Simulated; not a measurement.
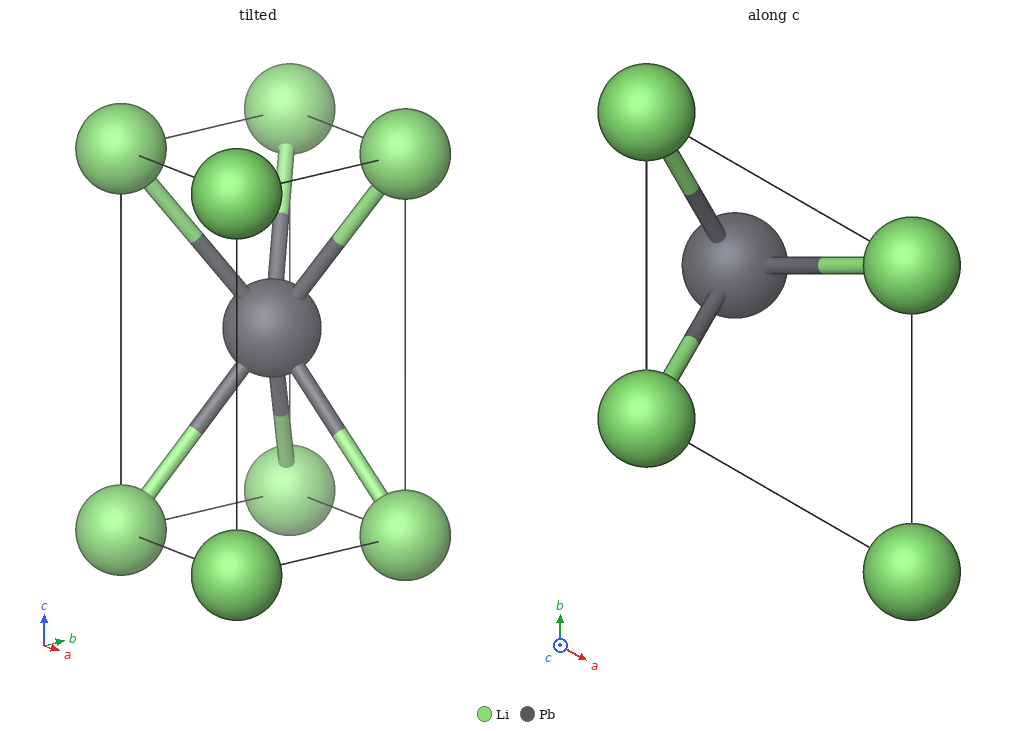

The image is a ball-and-stick drawing of a crystal, viewed slightly off an axis and along the c axis. The conventional unit cell is outlined; an atom on or near a face, edge or corner is repeated at each equivalent position. Cell: a = 3.45 Å, b = 3.45 Å, c = 4.67 Å, α = 90.00°, β = 90.00°, γ = 120.00°.

The model was built from a structure type filled with these elements by a generator (whether the compound takes this form wasn't checked). Earlier steps of the study may have refined or changed the cell and positions. The program was used for an electronic-structure calculation on it.

### Describe the crystal.

The material is LiPb. The space group is P-6m2 (No. 187); the lattice is primitive hexagonal. Atoms per cell: 2 (1 Li, 1 Pb). The coordination shell of Li holds six Pb in a distorted trigonal prismatic arrangement at about 3.1 Å. Each Pb has six Li and six Pb in a distorted anticuboctahedral arrangement (about 3.1 Å to Li, 3.4 Å to Pb). The bonds build a three-dimensional framework.

Run with an electronic-structure code, DFT r2SCAN, scalar-relativistic, plane waves, PAW and these settings: 500 eV cutoff, k-points on an 18×18×12 grid, Gaussian smearing of 0.1 eV, no spin polarisation.

### Predict the gap.

No gap: in this calculation bands cross the Fermi level.

### What Bader charges do the atoms carry?

Li +0.87 e; Pb -0.87 e.

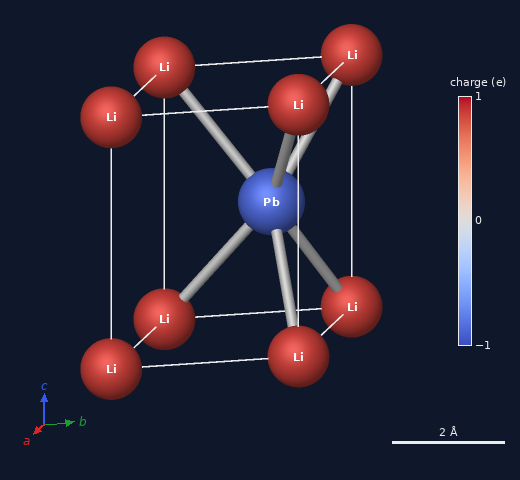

The atoms coloured by those charges. The run's cell of 2 atoms is drawn.

### Are forces and stress small enough to call this relaxed?

No. All forces vanish to within 0.01 eV/Å. The pressure is -0.7 GPa, so the cell would contract.

The r2SCAN single point behind this (2 atoms in its input) needed 1.9 min (wall time) on one thread of Arm Neoverse V1, with a peak memory of 0.64 GiB. Launch command: `dft run input.yaml --threads 1 --pin off --max-ram 2048MiB --backend cpu --events-out ev --progress --plain --runs-dir out`. The host was shared with other jobs. The program was a development build.
